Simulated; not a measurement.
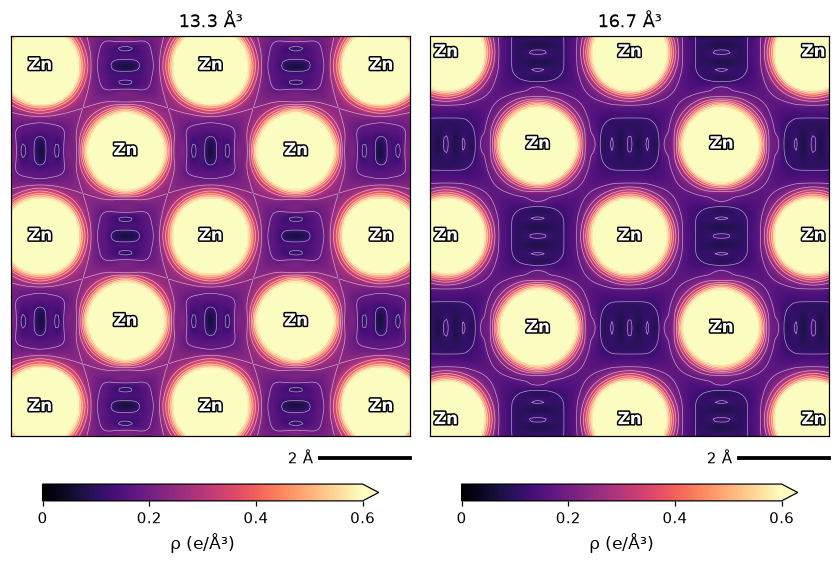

Zn. The valence pseudo-density of cells scaled evenly to different volumes (given per atom above each panel), on the (010) plane of each (indices in the axes of the cell below), at one length scale and on one colour scale.

A structure generated by program, which may or may not match a known phase.

Level of theory: DFT PBE, scalar-relativistic, plane waves, PAW.

In a PAW calculation such maps are meaningful between the atoms, not at the nuclei.

The largest cell:

```yaml
crystal:
  lattice:
    - [4.05554, 0.00000, 0.00000]
    - [0.00000, 4.05554, 0.00000]
    - [0.00000, 0.00000, 4.05554]
  atoms:
    - { symbol: Zn, position: [0.99999, 0.99999, 0.99999] }
    - { symbol: Zn, position: [0.50001, 0.00001, 0.49999] }
    - { symbol: Zn, position: [0.49999, 0.50001, 0.00001] }
    - { symbol: Zn, position: [0.00001, 0.49999, 0.50001] }
```

| volume (Å³/atom) | Zn–Zn contact in the plane (Å) | ρ at its midpoint (e/Å³) | pressure (GPa) | 
| --- | --- | --- | --- |
| 13.34 | 2.662 | 0.240 | 12.2 | 
| 15.61 | 2.805 | ? | ? | 
| 16.68 | 2.868 | 0.171 | −5.1 | 

Q: What values belong in the row with question marks?

A: Over the known rows ln ρ falls by 1.65 per Å of Zn–Zn distance (the line through the two), which gives 0.190 e/Å³ at 2.805 Å; the calculation gives 0.189 e/Å³. For the pressure, a straight line in volume between the neighbouring rows gives 0.4 GPa; the calculation gives −1.9, lower because pressure rises ever faster on compression.

Timing: 3 timed runs behind this (PBE relaxation; inputs of 4 atoms) took 65 to 80 s of wall time each, on one thread of Arm Neoverse N1. Launch command: `dft run input.yaml --threads 1 --pin off --max-ram 2560MiB --backend cpu --events-out ev --progress --plain --runs-dir out`. The hosts were shared, so the times are rough. The program was a development build.
